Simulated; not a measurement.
# Mg$_{3}$O: geometry relaxation (part 3 of 3)

Continued. System: Mg$_{3}$O (I4/mmm, 4 atoms in the cell). Method: DFT PBE, scalar-relativistic, plane waves, PAW, no spin polarisation; cutoff 420 eV, 16×16×16 k-mesh, Gaussian smearing of 0.1 eV. The structure was built on a prototype by a generator; it need not be a known phase. It belongs to a series of runs on one base structure; here: TiAl3 (D0_22) type (I4/mmm, No. 139).

Geometry of the input (Å; fractional positions):
```
-1.9254  1.9254  4.3008
1.9254  -1.9254  4.3008
1.9254  1.9254  -4.3008
Mg 0.5000  0.5000  0.0000
Mg 0.2500  0.7500  0.5000
Mg 0.7500  0.2500  0.5000
O  0.0000  0.0000  0.0000
```

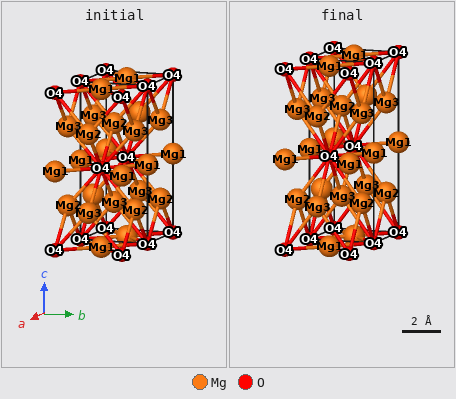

Before (left) and after (right) the relaxation, at one scale (ball-and-stick view of the cell 2 times as large as that of the calculation, set on its symmetry axes, repeated 2 × 1 × 1, seen slightly off an axis). No atom moves by more than 0.005 Å relative to the cell. The volume changes by +5.6 %, with a = b 3.851 → 3.704 Å (−3.8 %), c 8.602 → 9.820 Å (+14.2 %). Distances before and after: Mg2–O4 2.886 → 3.075 Å, Mg1–O4 2.723 → 2.619 Å. Among the angles that change: O4–Mg2–O4 83.7° → 74.1°, O4–Mg2–O4 123.7° → 129.6°. The space group stays I4/mmm (No. 139). Over 7 geometry steps the energy falls by 57.2 meV per atom. All forces vanish by symmetry, so only the cell relaxes. The pressure goes from 3.44 to 0.00 GPa. 2 further SCFs at an unchanged geometry re-selected the plane-wave basis for the new cell. The energy change given includes the shifts at the re-selections in mid-walk, which come without any move. A last SCF at the same geometry on a re-selected plane-wave basis shifts the energy by next to nothing (0.0 meV per atom). (Atoms are counted from 1 in the order of the input.)

```
basis re-selected at this cell: Δ(F+E_penalty+E_count) = -2.755e-5 eV, ΔP = +0.000 GPa vs the last step (what re-selecting the basis moved, of the pressure what is left beyond the Pulay correction that the steps carried, after the strain that the cell walked since its last selection, with what the two solves' SCF thresholds leave and, on support functions, any second-order correction that the steps lacked; it is no measure of the basis error at this ecutwfc). This SCF's stress stands 4.54e-3 GPa from its target on what of the cell is left free (relax.cell.stress_tol is 5.00e-2 GPa) and its largest allowed force component is 2.60e-17 eV/Å (relax.f_tol is 1.00e-2 eV/Å): within both
SCF converged after 8 iterations
Free energy (F): -6337.339107 eV
Harris-Foulkes:  -6337.339107 eV  (|F-HF|=9.09e-13)
Internal energy: -6337.337366 eV  (E = F + TS)
E sigma→0 (E₀):  -6337.338237 eV
Entropy (-TS):   -0.001741 eV (-0.435 meV/atom)
Fermi energy:    6.734615 eV
--- Per-component energies (eV) ---
  E_band       = -1053.126497
  E_kinetic    = 397.102019
  E_local      = -4961.697208  (includes V_loc(G=0)·N_el)
  E_nonlocal   = 335.131055
  E_hartree    = 1749.587153
  E_xc         = -159.843256
  E_vxc        = -205.135495  (∫ρ·V_xc dr)
  E_paw        = -1033.739074  (= ΣΔE_a)
  E_vpaw       = -117.703447  (= ΣTr[D̂ρ^β])
  E_aug_tail   = 0.002274  (compensation charges beyond the density's cutoff)
  E_ewald      = -2663.880329
  E_smearing   = -0.001741  (= −TS)
  E_closure    = -0.000000  (closes the sum)
  Σ components = -6337.339107   (vs F -6337.339107, Δ=0.00e0)
--- Forces (eV/Å), atoms counted from 1 ---
  atom   1  Mg     0.00000000     0.00000000     0.00000000
  atom   2  Mg     0.00000000     0.00000000     0.00000000
  atom   3  Mg    -0.00000000    -0.00000000    -0.00000000
  atom   4  O     -0.00000000     0.00000000     0.00000000
  max |Σ_I F_I| component: 6.94e-18 eV/Å
--- Stress (GPa, compression-positive) ---
       -0.003122      -0.000000      -0.000000
       -0.000000      -0.003122       0.000000
       -0.000000       0.000000       0.004536
  P = ⅓ Tr σ = -0.0006 GPa (-0.006 kbar)
--- Band table (eV; the first three rows and the last of 349) ---
  k-point 0: bands = ["-69.5193", "-69.5080", "-69.4807", "-36.3056", "-36.3056", "-36.2883", "-36.2745", "-36.2745", "-36.2454", "-36.2386", "-36.1888", "-36.1888", "-10.2966", "0.5103", "3.0409", "4.2106", "4.2106", "7.5203", "8.0560", "10.1206", "10.1206", "11.7658"]
  k-point 1: bands = ["-69.5193", "-69.5075", "-69.4812", "-36.3065", "-36.3008", "-36.2874", "-36.2748", "-36.2746", "-36.2455", "-36.2390", "-36.1940", "-36.1884", "-10.2875", "0.5610", "3.0819", "4.1513", "4.1775", "7.3357", "8.2231", "9.8112", "9.9944", "11.9038"]
  k-point 2: bands = ["-69.5191", "-69.5061", "-69.4827", "-36.3089", "-36.2870", "-36.2850", "-36.2755", "-36.2749", "-36.2457", "-36.2399", "-36.2085", "-36.1872", "-10.2617", "0.7103", "3.1977", "3.9877", "4.1192", "6.9043", "8.6718", "9.1391", "9.8363", "11.5989"]
  k-point 348: bands = ["-69.5188", "-69.5085", "-69.4807", "-36.3071", "-36.3071", "-36.2728", "-36.2728", "-36.2674", "-36.2664", "-36.2386", "-36.1890", "-36.1890", "-10.2785", "0.1141", "3.9991", "4.1551", "4.1551", "5.4542", "10.4665", "10.4665", "10.6425", "11.2752"]
--- Relaxed structure (8 steps of the walk, 8 accepted, 3 SCFs on fresh bases) ---
  F+E_penalty+E_count = -6337.33910703 eV   max|allowed force component| = 2.602e-17 eV/Å   (the final SCF, on the basis selected at the relaxed cell)
  cell:  # Å, volume = 67.3621 Å³
    - [-1.8520183513636217, 1.8520183513636217, 4.9098134101141895]
    - [1.8520183513636217, -1.8520183513636217, 4.9098134101141895]
    - [1.8520183513636217, 1.8520183513636217, -4.9098134101141895]
  atoms:
    - { symbol: Mg, position: [0.5, 0.5, 1.0821596746742907e-34] }
    - { symbol: Mg, position: [0.24999999999999997, 0.75, 0.4999999999999999] }
    - { symbol: Mg, position: [0.75, 0.24999999999999997, 0.4999999999999999] }
    - { symbol: O, position: [7.770229386262768e-35, 5.043879342097088e-34, 5.6109943181172934e-34] }
```

### Trajectory as extended XYZ (Å, eV, eV/Å), 11 frames, from step=1 to step=11
```
4
Lattice="-1.9254 1.9254 4.3008 1.9254 -1.9254 4.3008 1.9254 1.9254 -4.3008" Properties=species:S:1:pos:R:3:forces:R:3 step=1 energy=-6337.11042 pressure_GPa=3.44
Mg    0.0000    0.0000    4.3008    0.0000   0.0000   0.0000
Mg    1.9254    0.0000    2.1504    0.0000   0.0000   0.0000
Mg    0.0000    1.9254    2.1504    0.0000   0.0000   0.0000
O     0.0000    0.0000    0.0000    0.0000   0.0000   0.0000
4
Lattice="-1.9220 1.9220 4.5115 1.9220 -1.9220 4.5115 1.9220 1.9220 -4.5115" Properties=species:S:1:pos:R:3:forces:R:3 step=2 energy=-6337.23494 pressure_GPa=0.30
Mg    0.0000    0.0000    4.5115    0.0000   0.0000   0.0000
Mg    1.9220    0.0000    2.2557    0.0000   0.0000   0.0000
Mg    0.0000    1.9220    2.2557    0.0000   0.0000   0.0000
O     0.0000    0.0000    0.0000    0.0000   0.0000   0.0000
4
Lattice="-1.8944 1.8944 4.7196 1.8944 -1.8944 4.7196 1.8944 1.8944 -4.7196" Properties=species:S:1:pos:R:3:forces:R:3 step=3 energy=-6337.29612 pressure_GPa=-0.85
Mg    0.0000    0.0000    4.7196    0.0000   0.0000   0.0000
Mg    1.8944    0.0000    2.3598    0.0000   0.0000   0.0000
Mg    0.0000    1.8944    2.3598    0.0000   0.0000   0.0000
O     0.0000    0.0000    0.0000    0.0000   0.0000   0.0000
4
Lattice="-1.8643 1.8643 4.8298 1.8643 -1.8643 4.8298 1.8643 1.8643 -4.8298" Properties=species:S:1:pos:R:3:forces:R:3 step=4 energy=-6337.31218 pressure_GPa=-0.39
Mg    0.0000    0.0000    4.8298    0.0000   0.0000   0.0000
Mg    1.8643    0.0000    2.4149    0.0000   0.0000   0.0000
Mg    0.0000    1.8643    2.4149    0.0000   0.0000   0.0000
O     0.0000    0.0000    0.0000    0.0000   0.0000   0.0000
4
Lattice="-1.8589 1.8589 4.8255 1.8589 -1.8589 4.8255 1.8589 1.8589 -4.8255" Properties=species:S:1:pos:R:3:forces:R:3 step=5 energy=-6337.31326 pressure_GPa=0.01
Mg    0.0000    0.0000    4.8255    0.0000   0.0000   0.0000
Mg    1.8589    0.0000    2.4127    0.0000   0.0000   0.0000
Mg    0.0000    1.8589    2.4127    0.0000   0.0000   0.0000
O     0.0000    0.0000    0.0000    0.0000   0.0000   0.0000
4
Lattice="-1.8589 1.8589 4.8255 1.8589 -1.8589 4.8255 1.8589 1.8589 -4.8255" Properties=species:S:1:pos:R:3:forces:R:3 step=6 energy=-6337.33551 pressure_GPa=0.41
Mg    0.0000    0.0000    4.8255    0.0000   0.0000   0.0000
Mg    1.8589    0.0000    2.4127    0.0000   0.0000   0.0000
Mg    0.0000    1.8589    2.4127    0.0000   0.0000   0.0000
O     0.0000    0.0000    0.0000    0.0000   0.0000   0.0000
4
Lattice="-1.8537 1.8537 4.8862 1.8537 -1.8537 4.8862 1.8537 1.8537 -4.8862" Properties=species:S:1:pos:R:3:forces:R:3 step=7 energy=-6337.33816 pressure_GPa=0.12
Mg    0.0000    0.0000    4.8862    0.0000   0.0000   0.0000
Mg    1.8537    0.0000    2.4431    0.0000   0.0000   0.0000
Mg    0.0000    1.8537    2.4431    0.0000   0.0000   0.0000
O     0.0000    0.0000    0.0000    0.0000   0.0000   0.0000
4
Lattice="-1.8528 1.8528 4.9039 1.8528 -1.8528 4.9039 1.8528 1.8528 -4.9039" Properties=species:S:1:pos:R:3:forces:R:3 step=8 energy=-6337.33814 pressure_GPa=0.00
Mg    0.0000    0.0000    4.9039    0.0000   0.0000   0.0000
Mg    1.8528    0.0000    2.4519    0.0000   0.0000   0.0000
Mg    0.0000    1.8528    2.4519    0.0000   0.0000   0.0000
O     0.0000    0.0000    0.0000    0.0000   0.0000   0.0000
4
Lattice="-1.8528 1.8528 4.9039 1.8528 -1.8528 4.9039 1.8528 1.8528 -4.9039" Properties=species:S:1:pos:R:3:forces:R:3 step=9 energy=-6337.33909 pressure_GPa=0.01
Mg    0.0000    0.0000    4.9039    0.0000   0.0000   0.0000
Mg    1.8528    0.0000    2.4519    0.0000   0.0000   0.0000
Mg    0.0000    1.8528    2.4519    0.0000   0.0000   0.0000
O     0.0000    0.0000    0.0000    0.0000   0.0000   0.0000
4
Lattice="-1.8520 1.8520 4.9098 1.8520 -1.8520 4.9098 1.8520 1.8520 -4.9098" Properties=species:S:1:pos:R:3:forces:R:3 step=10 energy=-6337.33908 pressure_GPa=-0.00
Mg    0.0000    0.0000    4.9098    0.0000   0.0000   0.0000
Mg    1.8520    0.0000    2.4549    0.0000   0.0000   0.0000
Mg    0.0000    1.8520    2.4549    0.0000   0.0000   0.0000
O     0.0000    0.0000    0.0000    0.0000   0.0000   0.0000
4
Lattice="-1.8520 1.8520 4.9098 1.8520 -1.8520 4.9098 1.8520 1.8520 -4.9098" Properties=species:S:1:pos:R:3:forces:R:3 step=11 energy=-6337.33911 pressure_GPa=-0.00
Mg    0.0000    0.0000    4.9098    0.0000   0.0000   0.0000
Mg    1.8520    0.0000    2.4549    0.0000   0.0000   0.0000
Mg    0.0000    1.8520    2.4549    0.0000   0.0000   0.0000
O     0.0000    0.0000    0.0000    0.0000   0.0000   0.0000
```

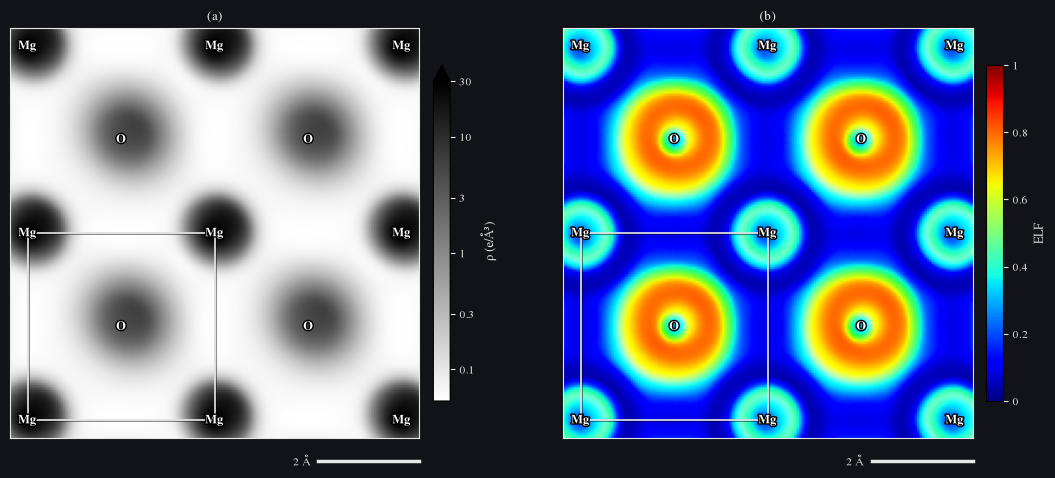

(a) valence charge density (pseudo); (b) electron localisation function on the (001) plane of the conventional cell. Mg–O (2.62 Å): ρ at the midpoint is about 0.13 e/Å³, with its minimum of 0.1 e/Å³ about 1.1 Å from Mg; the ELF is about 0.25 at the midpoint (no shared pair; the contact is polar). Away from the nuclei the density in this plane falls to 0.05 e/Å³ at its lowest. The plotted fields are those of the smooth pseudo-waves, so they aren't physical inside the PAW spheres.

### Key numbers

```csv
quantity,value
outcome,converged
space group (tolerance 0.01 Å),I4/mmm (139)
electrons treated,36
free energy,−6337.3391 eV
Fermi energy,6.735 eV
gap on the k-point mesh,none (metallic)
pressure,0.00 GPa
final volume,67.36 Å³
largest force (length of the vector) at the end,under 0.001 eV/Å
final cell,"a = 5.565 Å, b = 5.565 Å, c = 5.565 Å, α = 141.12°, β = 141.12°, γ = 56.16°"
wall time,6.7 min
peak memory,0.74 GiB
```

Hardware: one thread of Intel Xeon Platinum 8259CL (Skylake/Cascade Lake). The host was shared, and the program was a development build.
